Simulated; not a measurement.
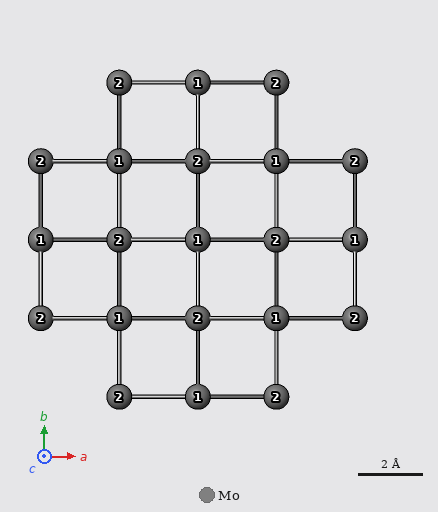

A crystal of Mo (a generated structure, set up in I4_1/amd), before the relaxation. The picture is a ball-and-stick view of the conventional cell (2 times the calculation's cell), seen along the c axis. Lengths and directions refer to the drawn axes.

Phase: beta-Sn type.

Level of theory: DFT, PBEsol, plane waves (420 eV) with PAW, scalar-relativistic.

Input
```yaml
crystal:
  lattice:
    - [-2.4655682571, 2.4655682571, 1.3462002684]
    - [2.4655682571, -2.4655682571, 1.3462002684]
    - [2.4655682571, 2.4655682571, -1.3462002684]
  atoms:
    - { symbol: Mo, position: [0.0, 0.0, 0.0] }
    - { symbol: Mo, position: [0.75, 0.25, 0.5] }
hamiltonian:
  xc: pbesol
  pseudopotentials:
    kind: paw
    paw:
      Mo: "pseudopotentials/Mo.paw"
basis:
  ecutwfc: 420
  fft_grid_basis: typed
kpoints:
  mp_grid: { grid: [13, 13, 9], shift: [0, 0, 0] }
magnetization:
  spin_polarized: false
scf:
  occupations: { method: fermi_dirac, width: 0.1 }
relax:
  max_steps: 60
  f_tol: 0.01
  cell: {}
```

Where does the relaxation end?

Answer. Over 14 accepted moves (17 points after the start) the energy falls by 1.272 eV per cell of the calculation. The largest force component goes from 0.0038 to 0.00013 eV/Å. Pressure: −0.28 GPa at the start and 0.01 GPa at the end. The line search rejected the trial step at point 2 of the run, counted from 0. The SCF was repeated twice at an unchanged geometry on a basis and grid sized afresh for the cell, which shifted the energy by 37.9 meV per cell of the calculation at most. The atoms keep their places relative to the cell (all moves are under 0.005 Å). The volume changes by −4.8 %, with a = b 4.931 → 5.176 Å (+5.0 %), c 2.692 → 2.625 Å (−2.5 %), γ 90.0° → 62.4°. Some distances before and after: Mo1–Mo1 3.738 → 2.987 Å, Mo1–Mo2 2.556 → 2.670 Å, Mo1–Mo1 (another image) 2.692 → 2.625 Å. Among the angles between lasting bonds that change: Mo2–Mo1–Mo2 94.0° → 68.0°, Mo2–Mo1–Mo2 94.0° → 119.7°, Mo2–Mo1–Mo2 149.5° → 151.5°. The space group (tolerance 0.01 Å) goes from I4_1/amd (No. 141) to Fddd (No. 70). The program noted that a PAW file was made for another functional than the run's.

The structure at the end:

```xyz
2
Lattice="-1.8975 1.8973 1.3125 1.8973 -1.8975 1.3125 3.1301 3.1301 -1.3129" Properties=species:S:1:pos:R:3 pbc="T T T"
Mo   -1.8973    1.8971    1.3125
Mo    0.6161    2.5138    0.6560
```

The end point in the same view:

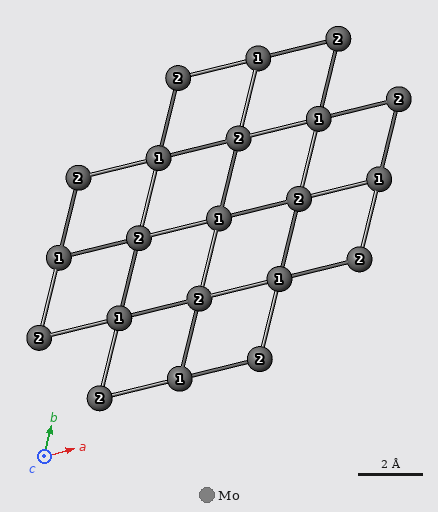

Time and hardware: the PBEsol relaxation behind this (2 atoms in its input) took 1.9 min on 2 threads of Intel Xeon Platinum 8259CL (Skylake/Cascade Lake). The host was shared, so the time is rough. The program was a development build.
